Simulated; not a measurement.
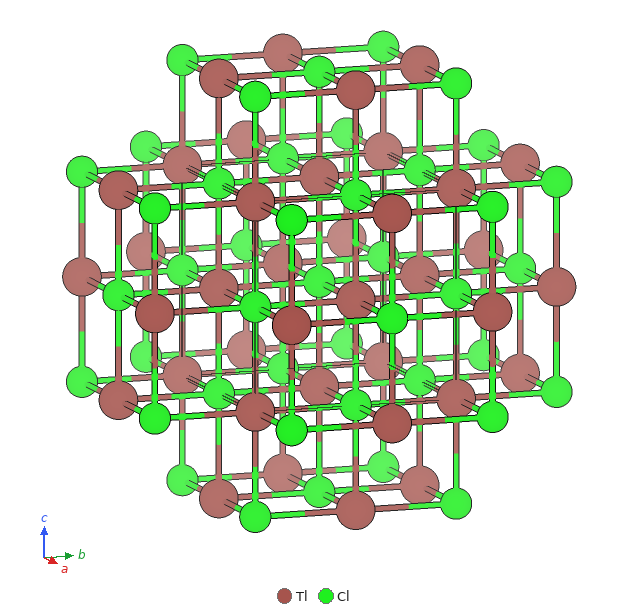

The figure gives a ball-and-stick picture of the atoms, viewed slightly off an axis. The conventional unit cell is drawn as a box. The first bonded neighbours in the surrounding cells are also shown.

TlCl, rock salt (NaCl type), space group Fm-3m (No. 225), a = 6.433 Å, b = 6.433 Å, c = 6.433 Å, α = 90.00°, β = 90.00°, γ = 90.00°. The structure comes from a structure type filled with these elements by a generator (whether the compound takes this form wasn't checked). Earlier steps of the study, as a rule a relaxation of our own, may have changed the cell and positions, so they can lie some per cent off the listed ones. It was run through an electronic-structure code as a DFT input.

This one geometry was computed with an electronic-structure code (DFT, plane waves, PAW) at six levels of theory: LDA, LC-wPBE, r2SCANh, dielectric-dependent PBE0 (fraction 1/eps_inf of PBE), PBE0 and PBE. It was relaxed beforehand with r2SCAN.

> Which level gives the highest pressure at this volume, and what does that say about its equilibrium volume?

Highest: LC-wPBE (0.6 GPa), dielectric-dependent PBE0 (fraction 1/eps_inf of PBE) (0.8 GPa), PBE0 (0.7 GPa) and PBE (0.9 GPa), which points to the largest equilibrium volume. Lowest, with the smallest volume: LDA (-2.5 GPa). Levels within 0.5 GPa of each other can't be told apart.

> How does the band gap change with the level of theory?

LDA: a gap of 2.16 eV, direct; PBE: a gap of 2.41 eV, direct; r2SCANh: a gap of 3.23 eV, direct; dielectric-dependent PBE0 (fraction 1/eps_inf of PBE): a gap of 3.74 eV, direct; PBE0: a gap of 3.82 eV, direct; LC-wPBE: a gap of 7.59 eV, direct.

> Collect the results in a table.

| level | cutoff (eV) | k-mesh of the run's cell | gap (eV) | pressure (GPa) |
| --- | --- | --- | --- | --- |
| LDA | 420 | 8×8×8 | 2.16 | -2.5 |
| LC-wPBE | 420 | 6×6×6 | 7.59 | 0.6 |
| r2SCANh | 500 | 6×6×6 | 3.23 | 0.1 |
| dielectric-dependent PBE0 (fraction 1/eps_inf of PBE) | 420 | 6×6×6 | 3.74 | 0.8 |
| PBE0 | 420 | 6×6×6 | 3.82 | 0.7 |
| PBE | 420 | 8×8×8 | 2.41 | 0.9 |

Gaps are taken on the k-mesh or band path of each run.

Timing: 6 timed runs behind this (inputs of 2 atoms) took 1.8 s to 2.4 min of wall time each (median 85 s), on 2 threads of Intel Xeon Platinum 8259CL (Skylake/Cascade Lake). Of these: LDA single point, 1.8 s; PBE band structure, 2.6 s; LC-wPBE single point, 70 s; PBE0 single point, 99 s; r2SCANh single point, 2.4 min. Launch command: `dft run input.yaml --threads 2 --pin off --max-ram 2211MiB --backend cpu --events-out ev --progress --plain --runs-dir out`. The times give a sense of scale, and aren't a controlled comparison. The hosts were shared, and the program was a development build.
